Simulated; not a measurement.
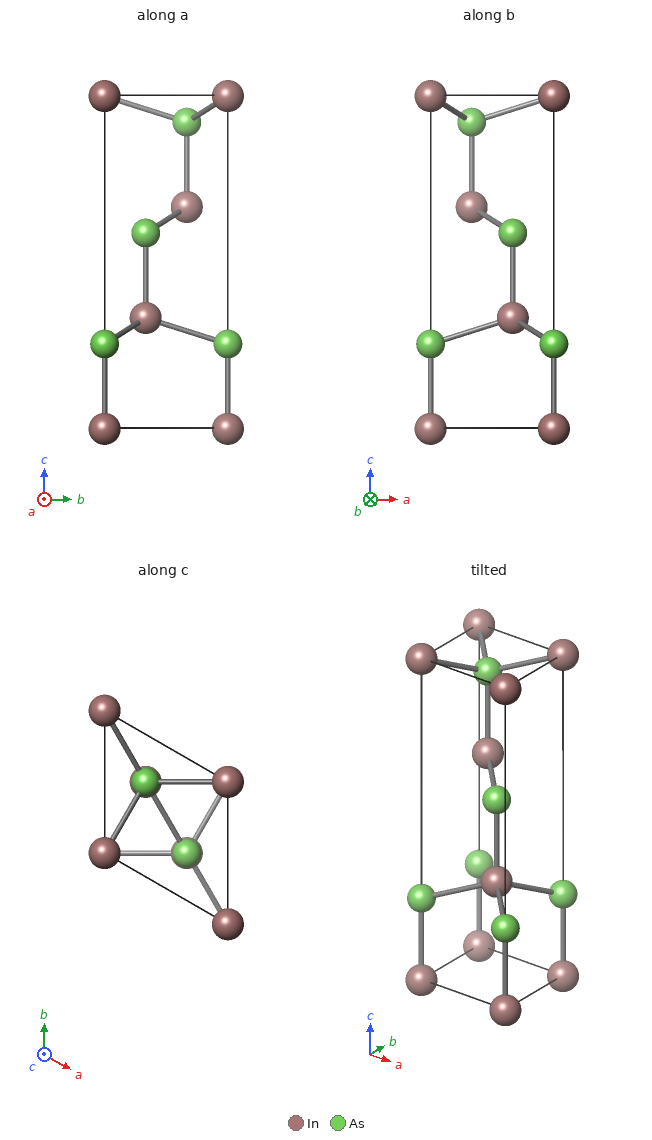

Ball-and-stick model, viewed along the a axis, along the b axis, along the c axis and slightly off an axis. The conventional unit cell is drawn as a box.

Lattice parameters: a = 4.4494 Å, b = 4.4494 Å, c = 10.3991 Å, α = 90.000°, β = 90.000°, γ = 120.000°.

> Convert the drawing into a CIF with its space group and independent sites, with free fractional coordinates to two decimals.

```cif
data_structure
_symmetry_space_group_name_H-M 'R 3 m :H'
_symmetry_Int_Tables_number 160
_cell_length_a 4.4494
_cell_length_b 4.4494
_cell_length_c 10.3991
_cell_angle_alpha 90.000
_cell_angle_beta 90.000
_cell_angle_gamma 120.000
_cell_volume 178.29
loop_
_atom_site_label
_atom_site_type_symbol
_atom_site_symmetry_multiplicity
_atom_site_Wyckoff_symbol
_atom_site_fract_x
_atom_site_fract_y
_atom_site_fract_z
_atom_site_occupancy
In1 In 3 a 0.3333 0.6667 0.66 1
As1 As 3 a 0.3333 0.6667 0.92 1
```

The structure comes from a structure type filled with these elements by a generator (whether the compound takes this form wasn't checked). The cell was then strained or its atoms displaced on purpose. The program was used for an electronic-structure calculation on it.

Cost: the HSE06 single point behind this (2 atoms in its input) needed 33 s (wall time) on one NVIDIA H100 GPU, with 2 threads of AMD EPYC 7R13 (Zen 3). The host was shared, and the program was a development build.
